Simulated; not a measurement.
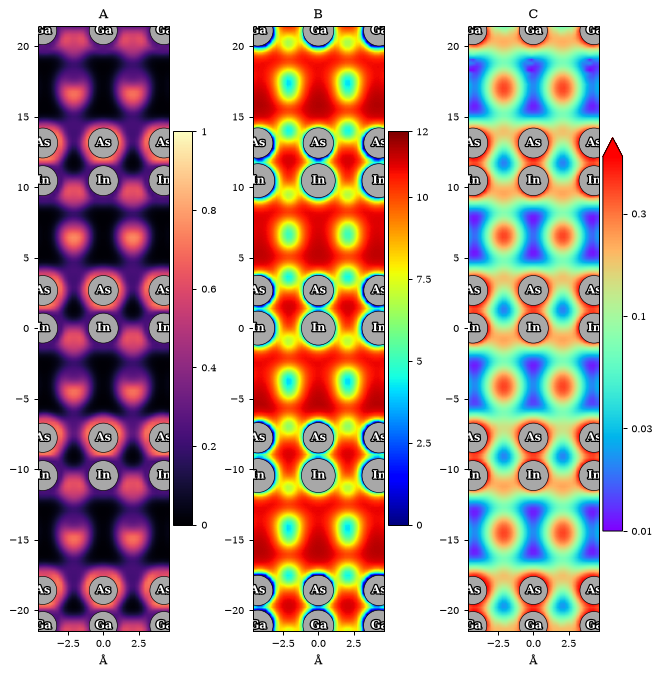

In3GaAs4: 3 fields on the (100) plane of the conventional cell, with unlabelled colour scales. Grey discs cover the atomic cores.

Space group R3m; a generated structure, not necessarily the stable one.

Level of theory: DFT PBE, scalar-relativistic, plane waves, PAW.

```
In Ga As
1.0
     4.29941    0.00000    0.00000
    -2.14971    3.72340    0.00000
     0.00000    0.00000   42.18968
In Ga As
9 3 12
Direct
  0.33333 0.66667 0.16648
  0.00000 0.00000 0.49982
  0.66667 0.33333 0.83315
  0.00000 0.00000 0.25199
  0.66667 0.33333 0.58532
  0.33333 0.66667 0.91866
  0.66667 0.33333 0.08102
  0.33333 0.66667 0.41435
  0.00000 0.00000 0.74769
  0.00000 0.00000 0.99992
  0.66667 0.33333 0.33325
  0.33333 0.66667 0.66659
  0.66667 0.33333 0.14432
  0.33333 0.66667 0.47765
  0.00000 0.00000 0.81099
  0.33333 0.66667 0.22976
  0.00000 0.00000 0.56309
  0.66667 0.33333 0.89643
  0.00000 0.00000 0.05894
  0.66667 0.33333 0.39227
  0.33333 0.66667 0.72561
  0.00000 0.00000 0.31557
  0.66667 0.33333 0.64890
  0.33333 0.66667 0.98224
```

**The panels show electron localisation function, electrostatic potential energy of an electron and valence pseudo-density in some order. Assign them.**

Panel A: electron localisation function. Panel B: electrostatic potential energy of an electron (low next to the atoms, rising into the space between them). Panel C: valence pseudo-density. From the grid: Ga–As (2.49 Å): ρ is about 0.45 e/Å³ halfway; the ELF peaks at about 0.75 between the atoms. In–As (2.67 Å): ρ is about 0.38 e/Å³ halfway; the ELF peaks at about 0.75 between the atoms.

Run time: the PBE cell relaxation behind this (8 atoms in its input) needed 8.4 min on 4 threads of Arm Neoverse V1, with a peak memory of 2.2 GiB. Command: `dft run input.yaml --threads 4 --pin off --max-ram 10240MiB --backend cpu --events-out ev --progress --plain --runs-dir out`. The host was shared, so the time is rough. The program was a development build.
